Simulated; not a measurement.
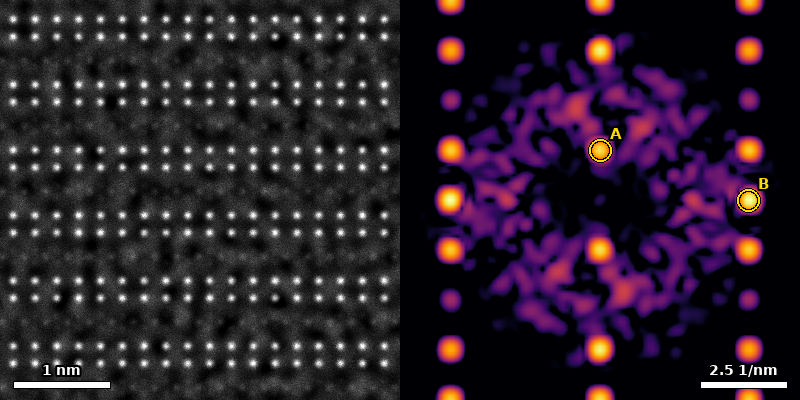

Z-contrast image of a crystal. The image is simulated as a sum over atoms of Z^1.7, blurred by a 0.61 Å probe (no channelling). The probe carries 15 % of its weight in a tail 2.5 times as wide. Shot noise and the speckle of an amorphous layer were added.

The right panel is the modulus of the image's Fourier transform on a logarithmic scale.

**Which lattice spacings do the marked spots stand for, and what angle do A and B enclose?**

A: 6.8 Å, B: 2.3 Å; A and B enclose about 90°.

The crystal is BrNO (P4/nmm, No. 129) along [110]; the spots are (0 0 -1) and (1 -1 0). Structure used: the end point of a relaxation (final pressure about 20 GPa) with DFT, PAW plane waves, pbe, spin-orbit; the starting structure was generated, so it need not be a known form of this composition.

The run behind this (6 atoms in its input) needed 65 s of wall time on 2 threads of Arm Neoverse V2. The host was shared with other jobs. The program was a development build.
